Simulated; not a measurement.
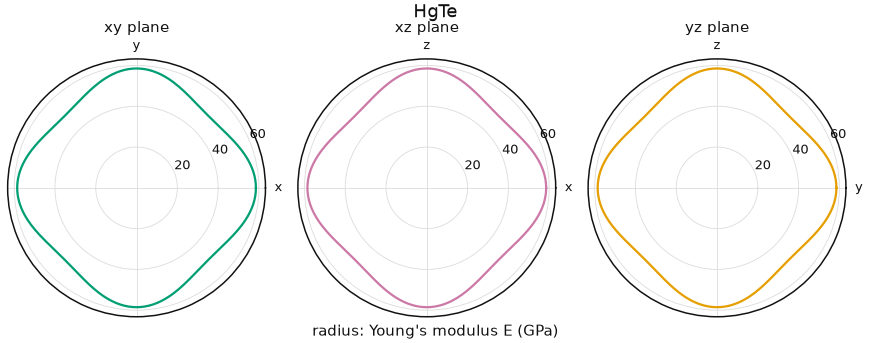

The picture above shows the Young's modulus as a function of direction in the xy, xz and yz planes for HgTe, space group Fm-3m (No. 225) (cell built by us, not taken from a database).

The given structure:
```
CELL_PARAMETERS angstrom
0.00000 3.03270 3.03270
3.03270 0.00000 3.03270
3.03270 3.03270 0.00000
ATOMIC_POSITIONS crystal
Hg 0.00000 0.00000 0.00000
Te 0.50000 0.50000 0.50000
```

Method: elastic stress-strain coefficients at zero temperature from small strains of the given cell, Voigt order xx yy zz yz xz xy, Cartesian axes of the cell vectors; plane waves with PAW datasets, Γ-centred k mesh. Level: PBE0, no spin polarisation.

wave cutoff 420 eV; k mesh 10×10×10; occupations Fermi–Dirac; smearing width 0.15 eV; ions relaxed; strain amplitude 0.005.

This calculation gives: bulk modulus 55.5 GPa, shear modulus 19.3 GPa, least Young's modulus over all directions 47.5 GPa and largest 58.5 GPa.

Now the level changes from PBE0 to HSE06, and the cell is that level's own (27.94 against 27.89 Å³/atom). How do these quantities change?

The bulk modulus falls from 55.5 to 54.3 GPa (−2.2 %), the shear modulus rises from 19.3 to 19.9 GPa (+3.1 %), the least Young's modulus over all directions hardly changes (47.5 and 46.9 GPa) and the largest rises from 58.5 to 63.9 GPa (+9.2 %).

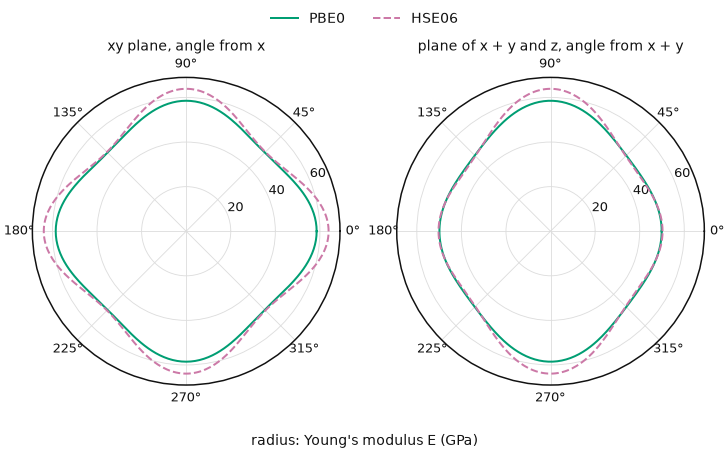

The two results together.

For both, limits of the calculation: bands overlap; metal sensitive to the k mesh.

Wall time of the runs with 2 atoms in the input: PBE0 elastic-constant run, 16 min on 4 threads of AMD EPYC 7R43 (Zen 3); HSE06 elastic-constant run, 17 min on 4 threads of Intel Xeon Platinum 8375C (Ice Lake). Launch command: `dft run input.yaml --threads 4 --pin off --max-ram 12288MiB --backend cpu --events-out ev --progress --plain --runs-dir out`. The times give a sense of scale, and aren't a controlled comparison. The hosts were shared, and the program was a development build.
